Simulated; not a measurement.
## Run report: Hf$_{8}$O$_{15}$, single-point calculation

- system: Hf$_{8}$O$_{15}$ (23 atoms in the cell)
- method: DFT, PBE, plane waves, PAW, no spin polarisation

The structure was built on a prototype by a generator; it need not be a known phase. Some settings of this run were made unusual or wrong on purpose.

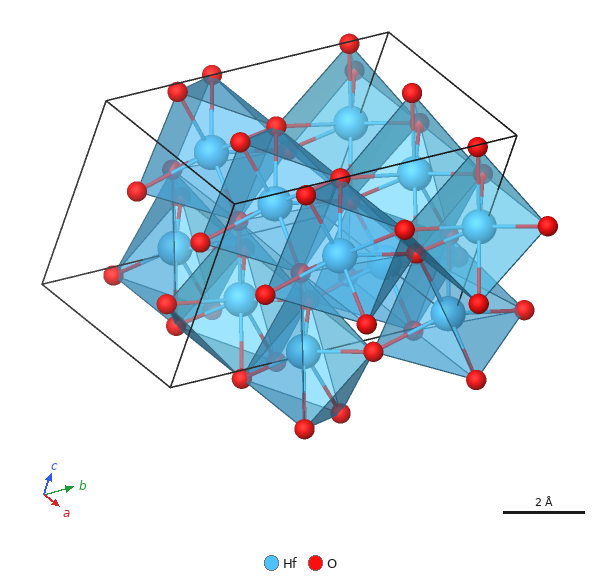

*The structure as given in the input (polyhedral view of the reduced cell, seen at an oblique angle; polyhedra are completed across the faces of the cell). An atom can appear more than once, as a periodic image.*

## What the run reported

- outcome: converged
- space group (tolerance 0.01 Å): Cm (8)
- electrons treated: 298
- free energy: −134321.3129 eV
- Fermi energy: 16.894 eV
- gap on the k-point mesh: 1.24 eV
- pressure: −0.10 GPa
- largest force (length of the vector): 0.039 eV/Å
- hardware: 4 threads of Arm Neoverse V2, 24 GiB of memory available, shared host
- wall time: 58 s (CPU time 3.8 min)
- peak memory: 2 GiB

## Notes

The input was spoiled on purpose: fixed occupations whatever the gap (`scf.occupations`). It hardly changed the energy here: the run converged to that of the sound run within 1 meV per atom.

## Input file
```yaml
crystal:
  lattice:
    - [-5.201811, 5.118937, 0.213404]
    - [-5.202882, 0.212286, 5.119649]
    - [0.000282, 5.332706, 5.332264]
  atoms:
    - { symbol: Hf, position: [0.9903964307, 0.9937465937, 0.5346683693] }
    - { symbol: Hf, position: [0.5057275586, 0.0049953656, 0.515429186] }
    - { symbol: Hf, position: [0.0031898173, 0.5023789862, 0.5221805435] }
    - { symbol: Hf, position: [0.9962477443, 0.9918527785, 0.0321489041] }
    - { symbol: Hf, position: [0.4944435548, 0.4896856219, 0.5346860094] }
    - { symbol: Hf, position: [0.5058453333, 0.0049846035, 0.0262488661] }
    - { symbol: Hf, position: [0.0029952464, 0.5021594348, 0.0247882655] }
    - { symbol: Hf, position: [0.4927445846, 0.4953805236, 0.0321122704] }
    - { symbol: O, position: [0.8951146837, 0.907261007, 0.3689026032] }
    - { symbol: O, position: [0.341947062, 0.841182397, 0.3665409797] }
    - { symbol: O, position: [0.8390702139, 0.3382604847, 0.3637143966] }
    - { symbol: O, position: [0.8952525397, 0.9061794201, 0.8742773812] }
    - { symbol: O, position: [0.4078729319, 0.3945422663, 0.3689928038] }
    - { symbol: O, position: [0.3382353478, 0.8373639702, 0.8571299218] }
    - { symbol: O, position: [0.8347766464, 0.3338525071, 0.8707492789] }
    - { symbol: O, position: [0.4068946495, 0.3944288149, 0.8743324757] }
    - { symbol: O, position: [0.658291255, 0.6590436355, 0.0457591842] }
    - { symbol: O, position: [0.096093014, 0.5952905363, 0.1777165312] }
    - { symbol: O, position: [0.6615370637, 0.654873609, 0.543845945] }
    - { symbol: O, position: [0.1599261622, 0.1574641054, 0.0456903386] }
    - { symbol: O, position: [0.096050315, 0.5955119953, 0.6763226557] }
    - { symbol: O, position: [0.5955655755, 0.0949248597, 0.676579797] }
    - { symbol: O, position: [0.1556045787, 0.1607912056, 0.5438397287] }
basis:
  ecutwfc: 420
kpoints:
  mp_grid: { grid: [4, 4, 4] }
hamiltonian:
  xc: pbe
scf:
  occupations: { method: fixed }
  max_iter: 100
output:
  forces: true
  eigenvalues: true
  stress: true
```

Launched with:
```bash
dft run input.yaml --threads 4 --pin off --max-ram 9216MiB --backend cpu --events-out ev --progress --plain --runs-dir out
```

## Output
```
Engine: dft, aarch64-unknown-linux-gnu
Pseudopotentials: kind: paw
Pseudopotential: Hf, paw, valence charge 26, recommended cutoff 420 eV (normal), Hf.paw
Pseudopotential: O, paw, valence charge 6, recommended cutoff 420 eV (normal), O.paw
Functional definition: PBE
  parameter kappa = 0.804
  parameter beta = 0.06672455060314922
  exchange = pbe_x(kappa = kappa, mu = beta*pi^2/3)
  correlation = pbe_c(beta = beta)
Crystal: 23 atoms, lattice volume = 272.231 Å³
Basis set: ecut = 420 eV, 5355 PW (Γ), exchange–correlation on 100×100×108 points (8 copies of the dense FFT grid, shifted against one another)
Bands: 179, of which v1, the nominal top of the filled ones, is band 149 counted from 1 (148 counted from 0)
Symmetry: 1 space group operations
Space group: P1 (ITA 1), of the structure as read, at distance tolerance 6.5e-5 Å
k-points: 36 of 64 (time reversal used)
Non-local potential: Hf, projectors of the file, l = 0: 3, l = 1: 2, l = 2: 2, l = 3: 3
Non-local potential: O, projectors of the file, l = 0: 2, l = 1: 2, l = 2: 1
PAW form: soft (Blöchl's): semilocal exchange-correlation on the pseudo side does not see the compensation charge
PAW one-centre angular grid: Hf, 590 points (default); XC on 64 Gauss nodes
PAW one-centre angular grid: O, 110 points (default); XC on 64 Gauss nodes
Initial density: superposition of atomic densities (neutral atoms: chi_scale 0, normalization atom), corrected by the library's trained network
Initial wavefunctions: pseudopotential atomic-orbital guess
Functional: x = pbe(κ = 0.804, μ = 0.2195149727645171), c = pbe(β = 0.06672455060314922)
SCF iter   1: F=—  HF=-134321.409820 eV  |F-HF|=—  |Δ(HF+E_count)|=         —  Δρ=7.22e-3  dr2=3.66e-1  ethr=1.77e-3  ⟨swp⟩=3.9  Hψ=17246  notcnv=0  defer=886
preconditioner: auto → Resta (q_TF=auto, 2.770 Å⁻¹)  ε∞=5.4  [insulator: Δε(μ)=0.896 eV  Ē_g=17.967 eV  n_scr=104 (ndim 8)  ℏωp=37.8 eV  f_vac=0.048  ε∞_Penn≈5.4]
SCF iter   2: F=—  HF=-134321.343794 eV  |F-HF|=—  |Δ(HF+E_count)|=   6.60e-2  Δρ=3.70e-3  dr2=1.05e-1  ethr=1.23e-4  ⟨swp⟩=2.0  Hψ=7824  notcnv=0  defer=1007
SCF iter   3: F=—  HF=-134321.319609 eV  |F-HF|=—  |Δ(HF+E_count)|=   2.42e-2  Δρ=2.26e-3  dr2=2.31e-2  ethr=3.52e-5  ⟨swp⟩=3.0  Hψ=10139  notcnv=0  defer=792
automatic band count: iteration 3 solves 173 bands in place of 179: the levels show a gap, and the empty bands left out lie too high to hold charge; the band table lists the bands solved (type scf.n_extra_bands for more)
SCF iter   4: F=—  HF=-134321.313386 eV  |F-HF|=—  |Δ(HF+E_count)|=   6.22e-3  Δρ=6.24e-4  dr2=1.38e-3  ethr=7.76e-6  ⟨swp⟩=2.3  Hψ=10524  notcnv=0  defer=792
SCF iter   5: F=—  HF=-134321.313124 eV  |F-HF|=—  |Δ(HF+E_count)|=   2.62e-4  Δρ=2.77e-4  dr2=2.00e-4  ethr=4.62e-7  ⟨swp⟩=2.0  Hψ=10833  notcnv=0  defer=786
SCF iter   6: F=—  HF=-134321.313078 eV  |F-HF|=—  |Δ(HF+E_count)|=   4.63e-5  Δρ=1.17e-4  dr2=3.20e-5  ethr=6.72e-8  ⟨swp⟩=2.0  Hψ=10792  notcnv=0  defer=659
SCF iter   7: F=—  HF=-134321.312899 eV  |F-HF|=—  |Δ(HF+E_count)|=   1.79e-4  Δρ=6.56e-5  dr2=1.05e-5  ethr=1.07e-8  ⟨swp⟩=2.0  Hψ=10883  notcnv=0  defer=656
SCF iter   8: F=—  HF=-134321.312899 eV  |F-HF|=—  |Δ(HF+E_count)|=   1.51e-7  Δρ=2.08e-5  dr2=1.26e-6  ethr=3.51e-9  ⟨swp⟩=2.0  Hψ=9784  notcnv=0  defer=656
SCF iter   9: F=—  HF=-134321.312900 eV  |F-HF|=—  |Δ(HF+E_count)|=   5.62e-7  Δρ=6.47e-6  dr2=1.30e-7  ethr=4.23e-10  ⟨swp⟩=2.0  Hψ=10801  notcnv=0  defer=656
SCF iter  10: F=-134321.312900 eV  HF=-134321.312900 eV  |F-HF|=8.07e-8  |Δ(HF+E_count)|=   4.62e-8  Δρ=3.99e-6  dr2=4.29e-8  ethr=3.36e-11  ⟨swp⟩=11.1  Hψ=30996  notcnv=0
SCF 1 converged in 10 iterations: F = -134321.312900 eV  dr2 = 4.29e-8
  greatest PAW one-centre occupation: 0.999 electrons in one spin orbital (limit 2), on the Hf atom at site 4 (counted from 0), in its partial waves of l = 0
```

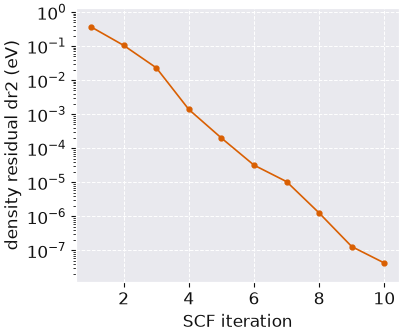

*Convergence of the self-consistent field: density residual dr2 against the SCF iteration.*

The residual falls at every step.

```
SCF converged after 10 iterations
Free energy (F): -134321.312900 eV
Harris-Foulkes:  -134321.312900 eV  (|F-HF|=8.07e-8)
Internal energy: -134321.312900 eV  (E = F + TS)
E sigma→0 (E₀):  -134321.312900 eV
Fermi energy:    16.894124 eV
--- Per-component energies (eV) ---
  E_band       = 20.144153
  E_kinetic    = 5992.435043
  E_local      = -47708.559862  (includes V_loc(G=0)·N_el)
  E_nonlocal   = -9226.088116
  E_hartree    = 21816.325093
  E_xc         = -3504.961949
  E_vxc        = -3539.577041  (∫ρ·V_xc dr)
  E_paw        = -57786.201664  (= ΣΔE_a)
  E_vpaw       = 10869.262139  (= ΣTr[D̂ρ^β])
  E_aug_tail   = 0.037429  (compensation charges beyond the density's cutoff)
  E_ewald      = -43904.298874
  E_smearing   = -0.000000  (= −TS)
  E_closure    = 0.000000  (closes the sum)
  Σ components = -134321.312900   (vs F -134321.312900, Δ=0.00e0)
--- Forces (eV/Å), atoms counted from 1 ---
  atom   1  Hf     0.00202990     0.00113112     0.00551293
  atom   2  Hf     0.01205186     0.01066516     0.00621508
  atom   3  Hf     0.00704214     0.00120533     0.00177605
  atom   4  Hf     0.00097367    -0.01165652     0.00477497
  atom   5  Hf    -0.00038553     0.00784931     0.00237761
  atom   6  Hf    -0.01365774     0.02592884     0.02630123
  atom   7  Hf     0.00163742     0.00388063    -0.00153601
  atom   8  Hf     0.00413439     0.00280709    -0.00349062
  atom   9  O     -0.00301002     0.00792645     0.00451981
  atom  10  O      0.00743740    -0.00535638    -0.00573396
  atom  11  O     -0.00442134     0.00290728     0.00577108
  atom  12  O     -0.00959432    -0.00568523    -0.00507281
  atom  13  O     -0.00010154     0.00051697    -0.00422008
  atom  14  O      0.00467040    -0.00277310    -0.00489680
  atom  15  O     -0.00913455    -0.00971711    -0.00672311
  atom  16  O     -0.01619930    -0.00635724    -0.00564436
  atom  17  O      0.00230985    -0.00993240     0.00225154
  atom  18  O      0.00370334    -0.00051855     0.00152193
  atom  19  O     -0.00288690    -0.00154745    -0.01018432
  atom  20  O      0.00521497    -0.00189576    -0.00413100
  atom  21  O      0.00753549    -0.00101725    -0.00511301
  atom  22  O      0.00599794     0.00161162    -0.00243156
  atom  23  O     -0.00534719    -0.00999049    -0.00186281
  max |Σ_I F_I| component: 1.82e-5 eV/Å
--- Stress (GPa, compression-positive) ---
       -0.028705       0.016168       0.055633
        0.016168      -0.154576      -0.062635
        0.055633      -0.062635      -0.126460
  P = ⅓ Tr σ = -0.1032 GPa (-1.032 kbar)
--- Band table (eV; the first three rows and the last of 36) ---
  k-point 0: bands = ["-46.2661", "-46.2572", "-46.2569", "-46.2494", "-46.0814", "-45.9657", "-45.9577", "-45.9510", "-15.2814", "-15.2274", "-15.1916", "-15.1826", "-15.1691", "-15.1645", "-14.9694", "-14.9647", "-14.9421", "-14.9256", "-14.9081", "-14.8972", "-14.8804", "-14.7970", "-14.7718", "-14.7701", "-14.7321", "-14.7159", "-14.7071", "-14.6588", "-14.6493", "-14.6089", "-14.5726", "-14.5175", "-3.7060", "-2.7149", "-2.7122", "-2.6722", "-2.5287", "-2.2400", "-2.2125", "-1.9036",
      "-1.8477", "-1.8370", "-1.8165", "-1.7601", "-1.7383", "-1.7257", "-1.6525", "3.8436", "3.8455", "3.8500", "3.8500", "3.8510", "3.8518", "3.8562", "3.8592", "3.8596", "3.8615", "3.8651", "3.8665", "3.8672", "3.8718", "3.8744", "3.8749", "3.8784", "3.8793", "3.8806", "3.8842", "3.8859", "3.8880", "3.8896", "3.8919", "3.8970", "3.8988", "3.8994", "3.9408", "4.0199", "4.0221", "4.0253", "4.0263", "4.0418",
      "4.0468", "4.0529", "4.1387", "4.1392", "4.1446", "4.1449", "4.1509", "4.1556", "4.1564", "4.1571", "4.1607", "4.1634", "4.1648", "4.1664", "4.1754", "4.1796", "4.1804", "4.1839", "4.1844", "4.1865", "4.1959", "4.2000", "4.2260", "8.8801", "8.9508", "9.1253", "9.7424", "10.0478", "10.0592", "10.0710", "10.1325", "10.4870", "10.5404", "10.5534", "10.6150", "10.7337", "11.0028", "11.0330", "11.1012", "11.1623",
      "11.2374", "11.4821", "11.4823", "11.5353", "11.6135", "11.8795", "11.9463", "11.9805", "12.2326", "12.3223", "12.4282", "12.4415", "12.5288", "12.6165", "12.6704", "12.7589", "12.8444", "12.9510", "13.0456", "13.0700", "13.1572", "13.4933", "13.5432", "13.7056", "13.7755", "13.8069", "14.0821", "14.1986", "16.5469", "18.5847", "18.7119", "18.8741", "18.9693", "19.0009", "19.0625", "19.6056", "19.7436", "19.9088", "19.9568", "20.1013",
      "20.1492", "20.1629", "20.1811", "20.2438", "20.3589", "20.4434", "20.5176", "20.8607", "20.9020", "20.9916", "21.1379", "21.5979", "21.6307"]
  k-point 1: bands = ["-46.2658", "-46.2571", "-46.2569", "-46.2497", "-46.0814", "-45.9657", "-45.9577", "-45.9510", "-15.2594", "-15.2198", "-15.1780", "-15.1657", "-15.1474", "-15.1236", "-14.9819", "-14.9744", "-14.9459", "-14.9256", "-14.9239", "-14.9043", "-14.8788", "-14.8057", "-14.7751", "-14.7710", "-14.7457", "-14.7285", "-14.7097", "-14.6757", "-14.6515", "-14.6341", "-14.5741", "-14.5214", "-3.5435", "-2.8151", "-2.6358", "-2.5622", "-2.4620", "-2.2919", "-2.1960", "-2.0149",
      "-1.9410", "-1.8674", "-1.8277", "-1.7972", "-1.7401", "-1.7169", "-1.6598", "3.8427", "3.8462", "3.8487", "3.8507", "3.8509", "3.8529", "3.8563", "3.8584", "3.8602", "3.8622", "3.8653", "3.8669", "3.8676", "3.8710", "3.8739", "3.8768", "3.8784", "3.8790", "3.8807", "3.8843", "3.8848", "3.8879", "3.8911", "3.8927", "3.8979", "3.8980", "3.9005", "3.9363", "4.0197", "4.0222", "4.0252", "4.0268", "4.0413",
      "4.0480", "4.0545", "4.1386", "4.1391", "4.1439", "4.1448", "4.1504", "4.1542", "4.1562", "4.1569", "4.1602", "4.1631", "4.1654", "4.1658", "4.1754", "4.1792", "4.1809", "4.1843", "4.1851", "4.1867", "4.1963", "4.2007", "4.2221", "9.0158", "9.2145", "9.2421", "9.7267", "9.9266", "9.9790", "10.1522", "10.1556", "10.3346", "10.4380", "10.6476", "10.7407", "10.7557", "10.7903", "10.8694", "11.0163", "11.1102",
      "11.2132", "11.2303", "11.3508", "11.4389", "11.5986", "11.6872", "11.8503", "12.1102", "12.2933", "12.4173", "12.4546", "12.5159", "12.5799", "12.7038", "12.7098", "12.8034", "12.8672", "13.0152", "13.0488", "13.1819", "13.3611", "13.4662", "13.4993", "13.6373", "13.7823", "13.8092", "13.9143", "14.1061", "16.6817", "18.6992", "18.8731", "18.8909", "19.0536", "19.0851", "19.2117", "19.5651", "19.6948", "19.8573", "19.9545", "19.9680",
      "20.1463", "20.2536", "20.2677", "20.3756", "20.3854", "20.5507", "20.7604", "20.9384", "21.0302", "21.0771", "21.2856", "21.5247", "21.6066"]
  k-point 2: bands = ["-46.2656", "-46.2571", "-46.2569", "-46.2499", "-46.0813", "-45.9657", "-45.9577", "-45.9510", "-15.2352", "-15.2119", "-15.1646", "-15.1454", "-15.1106", "-15.0615", "-14.9977", "-14.9964", "-14.9859", "-14.9350", "-14.9219", "-14.9163", "-14.8772", "-14.7948", "-14.7858", "-14.7706", "-14.7592", "-14.7413", "-14.7127", "-14.6998", "-14.6597", "-14.6536", "-14.5756", "-14.5246", "-3.2156", "-3.0909", "-2.4650", "-2.4391", "-2.3643", "-2.3457", "-2.2870", "-2.1393",
      "-1.9858", "-1.9404", "-1.8434", "-1.8329", "-1.7569", "-1.6900", "-1.6792", "3.8411", "3.8467", "3.8490", "3.8508", "3.8518", "3.8519", "3.8565", "3.8599", "3.8612", "3.8630", "3.8656", "3.8673", "3.8690", "3.8693", "3.8733", "3.8773", "3.8789", "3.8803", "3.8804", "3.8816", "3.8819", "3.8878", "3.8909", "3.8918", "3.8959", "3.9002", "3.9124", "3.9265", "4.0195", "4.0223", "4.0251", "4.0272", "4.0407",
      "4.0487", "4.0566", "4.1385", "4.1390", "4.1434", "4.1448", "4.1498", "4.1527", "4.1560", "4.1567", "4.1605", "4.1628", "4.1645", "4.1663", "4.1755", "4.1788", "4.1814", "4.1843", "4.1867", "4.1871", "4.1967", "4.2012", "4.2174", "9.3137", "9.4273", "9.5597", "9.7397", "9.8048", "9.8635", "9.9672", "10.0583", "10.3351", "10.4459", "10.4782", "10.4878", "10.6636", "10.7972", "10.9147", "11.0690", "11.0960",
      "11.1439", "11.2017", "11.2386", "11.3562", "11.4174", "11.5995", "11.7489", "12.2014", "12.3853", "12.4475", "12.4777", "12.5623", "12.6297", "12.6880", "12.7110", "12.8227", "12.9893", "13.0837", "13.1689", "13.2457", "13.3621", "13.5178", "13.5713", "13.5957", "13.6518", "13.7480", "13.9115", "13.9978", "16.7314", "18.8362", "18.9350", "19.1469", "19.1581", "19.2439", "19.3567", "19.4752", "19.4996", "19.8272", "19.8659", "19.9739",
      "20.2057", "20.2738", "20.3746", "20.3898", "20.4575", "20.6709", "21.0501", "21.1778", "21.2790", "21.2894", "21.4005", "21.4277", "21.4773"]
  k-point 35: bands = ["-46.2651", "-46.2577", "-46.2571", "-46.2495", "-46.0814", "-45.9653", "-45.9577", "-45.9513", "-15.2520", "-15.1725", "-15.1584", "-15.1517", "-15.1179", "-15.0486", "-15.0264", "-14.9948", "-14.9772", "-14.9641", "-14.9275", "-14.9038", "-14.8744", "-14.8378", "-14.7846", "-14.7776", "-14.7244", "-14.7229", "-14.6972", "-14.6853", "-14.6804", "-14.6234", "-14.5811", "-14.5535", "-3.1955", "-3.1063", "-2.4185", "-2.3907", "-2.3844", "-2.3603", "-2.2761", "-2.0944",
      "-2.0195", "-1.9072", "-1.8640", "-1.8244", "-1.7872", "-1.7695", "-1.6934", "3.8440", "3.8454", "3.8458", "3.8509", "3.8530", "3.8563", "3.8570", "3.8592", "3.8603", "3.8637", "3.8641", "3.8683", "3.8687", "3.8704", "3.8714", "3.8746", "3.8749", "3.8756", "3.8814", "3.8824", "3.8859", "3.8879", "3.8892", "3.8925", "3.8978", "3.9036", "3.9084", "3.9325", "4.0188", "4.0206", "4.0255", "4.0264", "4.0426",
      "4.0473", "4.0514", "4.1363", "4.1400", "4.1440", "4.1446", "4.1495", "4.1516", "4.1553", "4.1581", "4.1627", "4.1634", "4.1666", "4.1701", "4.1712", "4.1776", "4.1809", "4.1826", "4.1831", "4.1885", "4.1916", "4.1990", "4.2277", "9.4349", "9.4706", "9.5130", "9.6291", "9.7787", "9.8200", "9.9088", "10.1269", "10.3923", "10.4051", "10.4504", "10.5002", "10.5837", "10.8056", "10.8839", "11.0965", "11.1093",
      "11.1255", "11.2247", "11.2289", "11.5074", "11.7110", "11.7125", "11.8817", "12.2174", "12.3982", "12.4554", "12.4971", "12.4988", "12.5464", "12.6426", "12.6935", "12.7205", "12.8419", "13.0117", "13.1137", "13.2583", "13.2959", "13.5541", "13.6084", "13.6614", "13.6829", "13.7218", "13.8870", "13.9863", "16.5848", "18.5180", "18.7062", "19.1296", "19.1607", "19.2179", "19.3354", "19.4786", "19.6408", "19.6429", "19.9281", "20.0671",
      "20.1024", "20.2803", "20.2926", "20.4736", "20.5990", "20.6589", "21.0788", "21.2012", "21.3022", "21.3183", "21.4018", "21.4471", "21.7466"]
```
